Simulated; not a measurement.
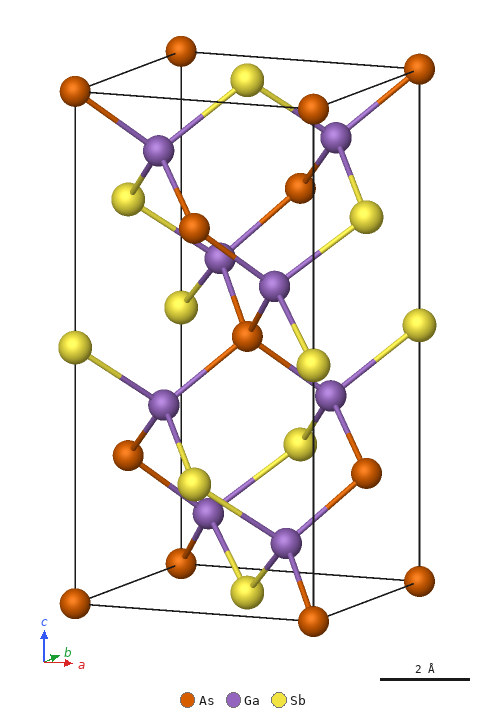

The crystal in a ball-and-stick representation, seen slightly off an axis. The edges of the conventional unit cell are marked.

Ga2SbAs, space group I-42d (No. 122), a = 5.90 Å, b = 5.90 Å, c = 11.77 Å, α = 90.00°, β = 90.00°, γ = 90.00°.

Results below were computed with difference of finished runs, DFT, r2SCAN, plane waves, PAW; the settings were a kinetic-energy cutoff of 500 eV.

**Classify it as metallic or gapped, with the value.**

A semiconductor at this level, with a gap of 0.60 eV.

The structure comes from a structure type filled with these elements by a generator (whether the compound takes this form wasn't checked). Earlier steps of the study, as a rule a relaxation of our own, may have changed the cell and positions, so they can lie some per cent off the listed ones. It was the input of a calculation with the program.
